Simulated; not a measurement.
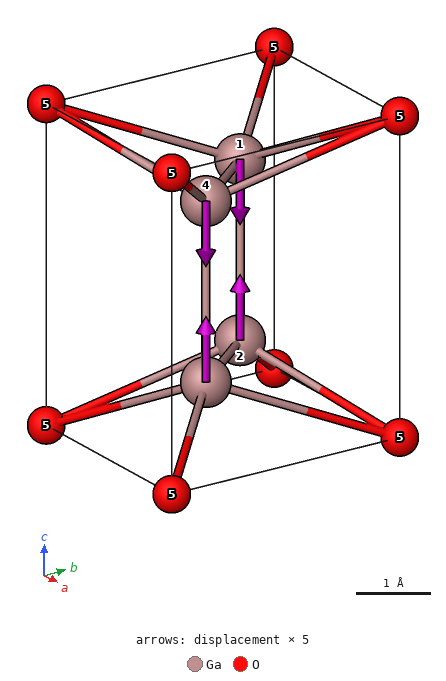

This is a relaxation of crystalline Ga₄O (a generated structure, set up in P6/mmm) (coarse preliminary run). The starting structure is drawn; purple arrows show the displacements (the part carried along by the change of the cell is left out), 5 times their true length.

Style: ball-and-stick. Shown: the cell of the calculation, slightly off an axis.

All numbers below come from an electronic-structure code, DFT PBE, scalar-relativistic, plane waves, PAW. Settings: plane-wave cutoff 420 eV; k-point mesh 6 × 6 × 4; occupations gaussian; smearing width 0.1 eV; no spin polarisation; cell and atoms relaxed; force threshold 0.04 eV/Å; at most 70 steps.

> Which element moves most?

Gallium: up to 0.19 Å, against 0.00 Å for oxygen.

> Describe the change and its energy.

The largest moves relative to the cell, 0.19 Å, are those of Ga atoms. O stays in place. The drawn cell changes as follows: a = b 4.889 → 4.423 Å (−9.5 %), c 4.480 → 5.567 Å (+24.3 %); the volume changes by +1.7 %. Among the contacts that change: Ga–Ga 1.956 → 2.804 Å, Ga–Ga 2.822 → 2.554 Å, Ga–Ga 2.523 → 2.763 Å, Ga–O 2.987 → 2.913 Å. The space group stays P6/mmm (No. 191). Over 7 accepted moves (10 points after the start) the energy falls by 693 meV per atom. The largest force component goes from 8 to 0.0082 eV/Å. Pressure: 15.10 GPa at the start and 0.10 GPa at the end. The line search rejected the trial step at point 8 of the run, counted from 0. The SCF was repeated twice at an unchanged geometry on a basis and grid sized afresh for the cell, which shifted the energy by 13.7 meV per atom at most.

Limits of the set-up: without a dispersion correction the spacing of layers or molecules that only dispersion holds together is unreliable.

The PBE cell relaxation behind this (5 atoms in its input) needed 1.9 min (wall time) on one thread of Intel Xeon at 2.5 GHz (Skylake/Cascade Lake), with a peak memory of 0.41 GiB. Command: `dft run input.yaml --threads 1 --pin off --max-ram 2560MiB --backend cpu --events-out ev --progress --plain --runs-dir out`. The host was shared, so the time is rough. The program was a development build.
